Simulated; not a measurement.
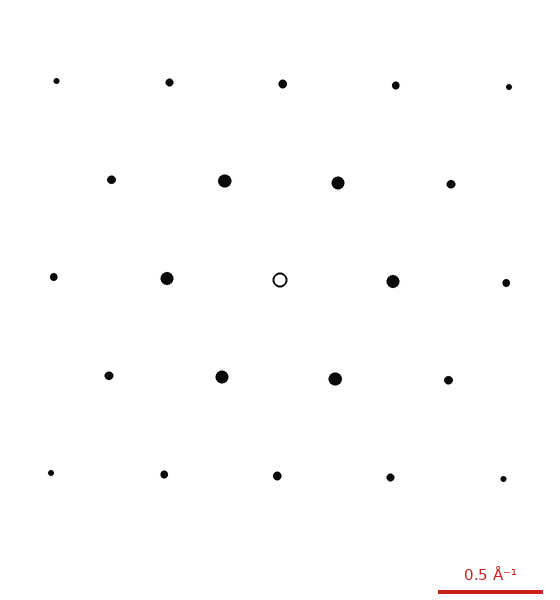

Kinematic zone-axis pattern, calculated for 300 keV electrons with B = 1 Å².

Phase: Mo, space group Pm-3m (No. 221), a = 2.592 Å. Structure: the end point of a relaxation with DFT r2SCAN, scalar-relativistic, plane waves, PAW; the starting structure was generated, so it need not be a known form of this composition.

```
Mo
1.0
     2.59170    0.00000    0.00000
     0.00000    2.59170    0.00000
     0.00000    0.00000    2.59170
Mo
1
Direct
  0.00000 0.00000 0.00000
```

> Measure the pattern against the scale bar and name the zone.

The spots form a hexagonal net with both shortest vectors at d = 1.83 Å, 60.0° apart. They index as -1 1 0 and -1 0 1, so the zone axis is [111] (or an equivalent direction of <111>).

> List the strongest reflections.

Strongest reflections with d > 0.80 Å, one of each family (|F|² from tabulated Gaussian fits of the electron scattering factors, times a small damping for the curvature of the Ewald sphere):

| hkl | d (Å) | I (strongest = 100) |
| --- | --- | --- |
| 1 0 -1 | 1.833 | 100 |
| 2 -1 -1 | 1.058 | 20 |
| 2 0 -2 | 0.916 | 12 |

Cost: the r2SCAN cell relaxation behind this needed 22 s (wall time) on one thread (processor not recorded). The program was a development build.
